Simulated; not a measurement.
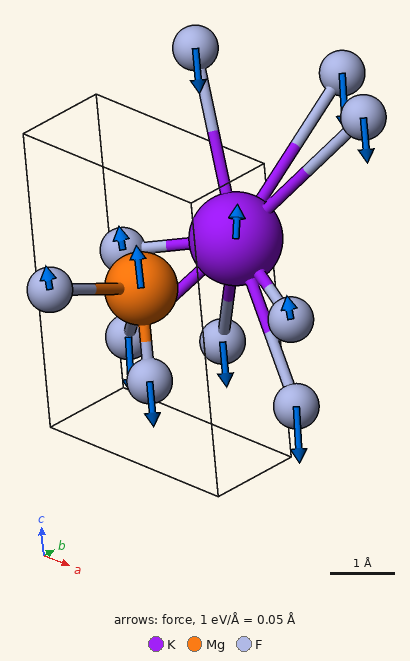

Starting geometry of solid KMgF₃ (built on the random type) (coarse preliminary run) with the computed forces as blue arrows. The picture is a ball-and-stick view of the cell of the calculation, reduced to other axes, seen slightly off an axis. Lengths and directions refer to the drawn axes.

Case: random cell without symmetry.

Theory: DFT PBE, scalar-relativistic, plane waves, PAW.

The input:
```yaml
crystal:
  lattice:
    - [4.9972569281, 0.0, 0.0]
    - [1.1285969171, 3.0124233125, 0.0]
    - [-2.3045631973, 0.011325829, 4.6698625521]
  atoms:
    - { symbol: K, position: [0.2449642917, 0.8565025638, 0.2470997817] }
    - { symbol: Mg, position: [0.8686633282, 0.5518881007, 0.4080274225] }
    - { symbol: F, position: [0.5306596958, 0.1566385488, 0.6812069323] }
    - { symbol: F, position: [0.9890008457, 0.3748127769, 0.693645009] }
    - { symbol: F, position: [0.3866456996, 0.3534049509, 0.4179561887] }
basis:
  ecutwfc: 420
kpoints:
  mp_grid: { grid: [4, 6, 4] }
hamiltonian:
  xc: pbe
scf:
  occupations: { method: gaussian, width: 0.1 }
  lower_state_search: "off"
output:
  forces: true
  stress: true
  eigenvalues: true
relax:
  adjacent_minimum: "off"
  f_tol: 0.04
  max_steps: 70
  cell: { stress_tol: 0.4 }
```

Launched with:
```bash
dft run input.yaml --threads 1 --pin off --max-ram 2560MiB --backend cpu --events-out ev --progress --plain --runs-dir out
```

Is this structure relaxed? If not, where do the atoms go?

It isn't relaxed: the largest force vector, on F3, is 18.38 eV/Å. The final displacements follow the starting forces only in part (cosine between the two patterns 0.37). After 21 accepted moves (24 points after the start) the energy has fallen by 19.011 eV per cell of the calculation. Largest force component: 17 eV/Å at the start, 0.016 eV/Å at the end. The pressure goes from 70.49 to 0.07 GPa. At 3 points the geometry stayed and the basis and grid were re-selected for the new cell (energy shift of 0.169 eV per cell of the calculation at most each time). The atom that moves furthest relative to the cell is K1 (1.51 Å along [1 0 3]). By element the largest moves are K 1.51 Å, Mg 1.47 Å, F 1.24 Å. Cell: a 3.217 → 3.061 Å (−4.9 %), b 4.903 → 5.141 Å (+4.9 %), c 5.208 → 5.994 Å (+15.1 %), α 110.5° → 97.9°, β 98.8° → 104.3°, γ 107.4° → 107.2°. Volume +20.9 %. Among the contacts that change: K1–F3 2.944 → 5.874 Å, K1–F3 (another image) 2.350 → 5.044 Å, K1–Mg2 2.667 → 5.066 Å, K1–Mg2 (another image) 2.853 → 5.046 Å. New near contacts form: K1–F3 (another periodic image) (3.90 → 2.58 Å), K1–F3 (another periodic image) (4.15 → 2.58 Å), Mg2–F4 (2.95 → 2.02 Å), Mg2–F5 (another periodic image) (2.72 → 2.03 Å). Near contacts open: K1–F3 (2.35 → 5.04 Å), K1–F3 (2.94 → 5.87 Å), K1–F4 (3.13 → 4.25 Å), Mg2–F5 (2.42 → 4.20 Å). Bond angles that change, for instance: F5–K1–F5 124.1° → 67.6°, K1–F5–K1 124.1° → 67.6°, K1–F4–Mg2 125.2° → 85.3°. The space group, which depends on the tolerance, stays P1 (No. 1).

Cost: the PBE cell relaxation behind this (5 atoms in its input) needed 4.2 min of wall time on one thread of Arm Neoverse V2, with a peak memory of 0.41 GiB. The host was shared, so the time is rough. The program was a development build.
